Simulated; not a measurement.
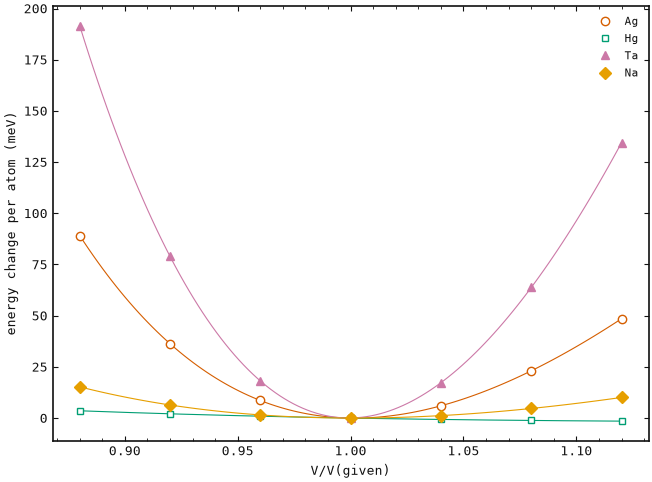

The figure shows the energy change per atom against V/V(given), with one curve for each element, for Ag, Hg, Na and Ta (all in space group P6_3/mmc (No. 194)).

Computed with an electronic-structure code: plane-wave DFT, scalar-relativistic PAW made under PBE with cores redone for the functional, no dispersion; the given relaxed cell is scaled uniformly, energy at zero smearing counts from the unscaled cell, pressure at the given Fermi-Dirac smearing is positive in compression. Level: revPBE, no spin polarisation.

| setting | value |
| --- | --- |
| wave cutoff | 420 eV |
| smearing width | 0.1 eV |

Settings that differ: Ag: k mesh 14×14×4; Hg: k mesh 8×8×2; Ta: k mesh 14×14×4; Na: k mesh 11×11×3; V(given) differs: Ag 18.44 Å³/atom, Hg 118.59 Å³/atom, Ta 19.03 Å³/atom, Na 39.40 Å³/atom.

> For Ag: where does the curve of the energy change per atom have its lowest point?

The lowest computed point is at V/V(given) 1.00 (0.00 meV).

> For Hg: read off the course of the energy change per atom.

It falls from 3.56 meV at V/V(given) 0.88 to −1.50 meV at 1.12.

> For Ta: where does the curve of the energy change per atom have its lowest point?

The lowest computed point is at V/V(given) 1.00 (0 meV).

Keep in mind: no dispersion: the cell expands far past the measured one (Hg); the volumes run don't bracket the minimum of the energy, so any equilibrium value is extrapolated (Hg).

Timing: 28 timed runs behind this (revPBE equation of state; inputs of 4 atoms) needed 2.1 to 16 s of wall time each (median 3.8 s), on 2 threads of Arm Neoverse V1 (where recorded). Some hosts were shared with other jobs. The program was a development build.
